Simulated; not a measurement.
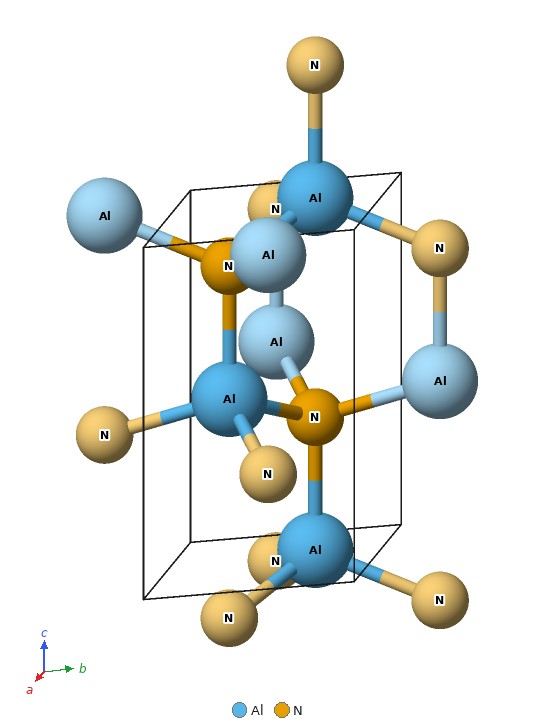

A ball-and-stick rendering, viewed slightly off an axis. The conventional unit cell is drawn as a box. Atoms just outside the outline that bond to atoms inside are added, in fainter colours.

AlN, wurtzite, space group P6_3mc (No. 186), a = 3.107 Å, b = 3.107 Å, c = 5.128 Å, α = 90.00°, β = 90.00°, γ = 120.00°. The model was built from a structure type filled with these elements by a generator (whether the compound takes this form wasn't checked). The cell was then strained or its atoms displaced on purpose. A calculation with the program used it as input.

This one geometry was computed with an electronic-structure code (DFT, plane waves, PAW) at three levels of theory: HSE06, PBE and r2SCAN. It was relaxed with r2SCAN and then strained.

**Which level gives the highest pressure at this volume, and what does that say about its equilibrium volume?**

Highest: PBE (-1.0 GPa), which points to the largest equilibrium volume. Lowest, with the smallest volume: HSE06 (-6.2 GPa). Levels within 0.5 GPa of each other can't be told apart.

**How does the band gap change with the level of theory?**

PBE: a gap of 4.06 eV, direct; r2SCAN: a gap of 4.70 eV, direct; HSE06: a gap of 5.42 eV, direct.

**Collect the results in a table.**

| level | cutoff (eV) | k-mesh of the run's cell | gap (eV) | pressure (GPa) |
| --- | --- | --- | --- | --- |
| HSE06 | 420 | 6×6×4 | 5.42 | -6.2 |
| PBE | 420 | 12×12×6 | 4.06 | -1.0 |
| r2SCAN | 500 | 12×12×6 | 4.70 | -5.6 |

Gaps are taken on the k-mesh, the band path or extra points of each run.

Wall time of the runs with 4 atoms in the input: PBE single point, 1.7 s on 2 threads; r2SCAN single point, 3.3 s on 2 threads; HSE06 single point, 20 s on one NVIDIA H100 GPU, with 2 threads. They ran on 2 threads of AMD EPYC 7R13 (Zen 3), plus one NVIDIA H100 GPU for one of the runs. This isn't a like-for-like benchmark. The hosts were shared, and the program was a development build.
